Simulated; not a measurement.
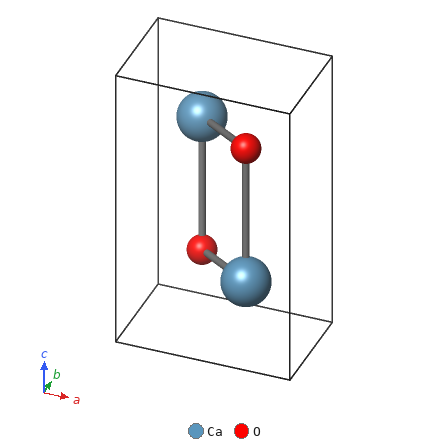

System: CaO, space group P6_3/mmc (No. 194) (cell built by us, not taken from a database). The picture shows the conventional cell.

Input of the run:
```
crystal:
  lattice:
    - [3.9568148879, 0.0, 0.0]
    - [-1.978407444, 3.426702211, 0.0]
    - [0.0, 0.0, 4.7423425772]
  atoms:
    - { symbol: Ca, position: [0.3333333333, 0.6666666667, -0.0625] }
    - { symbol: Ca, position: [0.6666666667, 0.3333333333, 0.4375] }
    - { symbol: O, position: [0.3333333333, 0.6666666667, 0.4375] }
    - { symbol: O, position: [0.6666666667, 0.3333333333, 0.9375] }
kpoints:
  mp_grid: { grid: [6, 6, 4] }
hamiltonian:
  xc: pbesol
scf:
  occupations: { method: fixed }
phonons:
  method: dfpt
  dielectric: true
  qpoints: [[0, 0, 0]]
  rigid_motions: translations
```

Launched with:
```bash
dft run input.yaml --threads 2 --pin off --max-ram 2211MiB --backend cpu --events-out ev --progress --plain --runs-dir out
```

How it was computed, with an electronic-structure code: perturbation theory at the zone centre of a relaxed insulator, optical modes (intensities summed over a level), dielectric tensors and Born charges, a negative frequency is imaginary, spin-unpolarised plane waves. Level: PBEsol.

- periodic directions: 3
- potentials: PAW
- wave cutoff: 420 eV
- k mesh: 6×6×4

Predict the infrared spectrum of the zone-centre phonons.

The strongest infrared line is at 377.8 cm⁻¹, followed by 276.0 (66 % of it).

```tsv
frequency (cm⁻¹)	degeneracy	infrared ((debye/Å)²/amu)
200.9	2	0
276.0	1	22.5
297.7	1	0
365.4	1	0
371.7	2	0
377.8	2	34.1
```

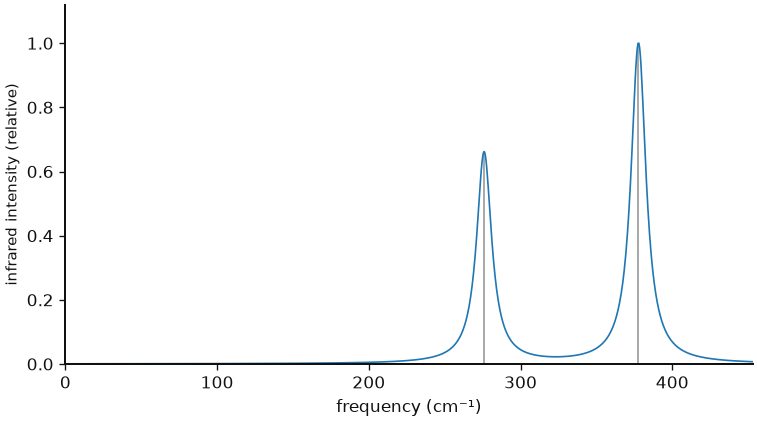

Lines are broadened by Lorentzians of 12 cm⁻¹ full width; the spectrum is scaled to its strongest line. These are zero-field (TO) frequencies; inactive modes don't show.

Keep in mind: response not fully shown to be converged on the k mesh.

The PBEsol phonon run behind this took 79 s of wall time on 2 threads of Arm Neoverse N1, with a peak memory of 0.57 GiB. The host was shared, so the time is rough. The program was a development build.
